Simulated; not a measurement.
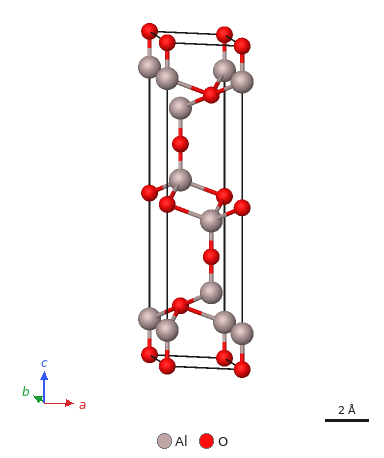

An orthographic ball-and-stick view of the structure, slightly off an axis. One conventional unit cell is framed, with atoms on its boundary repeated. Cell: a = 3.64 Å, b = 3.64 Å, c = 15.22 Å, α = 90.00°, β = 90.00°, γ = 120.00°.

The cell started as a random cell made by a generator, so it need not be a real form of the compound. Earlier steps of the study, as a rule a relaxation of our own, may have changed the cell and positions, so they can lie some per cent off the listed ones. The program was used for an electronic-structure calculation on it.

Q: Characterise what is shown.

A: It has the composition AlO. The atoms follow space group R-3m (No. 166); the Bravais lattice is rhombohedral (trigonal R). It has 12 atoms to the cell (6 Al, 6 O). Al bonds to four O in a distorted tetrahedral arrangement at about 1.7 to 2.3 Å. O takes two kinds of site: 3a with two Al in a linear arrangement at about 1.7 Å; 3b with six Al at about 2.3 Å. The bonds build a three-dimensional framework.

The numbers come from an electronic-structure code, DFT PBE, scalar-relativistic, plane waves, PAW, using a cutoff energy of 420 eV, k-points about 0.11 Å⁻¹ apart, Gaussian smearing of 0.1 eV, no spin polarisation.

Q: Classify it as metallic or gapped, with the value.

A: No gap: in this calculation bands cross the Fermi level.

Q: How are the electrons shared out in a Bader analysis?

A: Al +1.73 e; O -1.79 to -1.67 e.

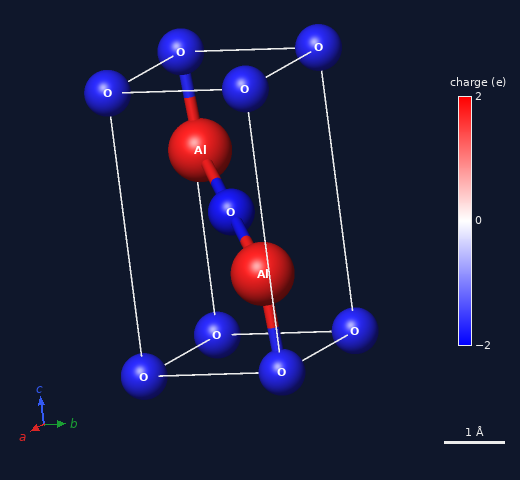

The atoms coloured by those charges. The run's cell of 4 atoms is drawn in a reduced setting, so axes and origin can differ from the first picture.

Q: Is this an equilibrium geometry for the method given?

A: Yes. All forces vanish to within 0.01 eV/Å. The pressure is 0.0 GPa, close to zero.

The PBE single point behind this (4 atoms in its input) took 93 s (wall time) on one thread of AMD EPYC 9R14 (Zen 4), with a peak memory of 0.99 GiB. Launch command: `dft run input.yaml --threads 1 --pin off --max-ram 2560MiB --backend cpu --events-out ev --progress --plain --runs-dir out`. The host was shared, so the time is rough. The program was a development build.
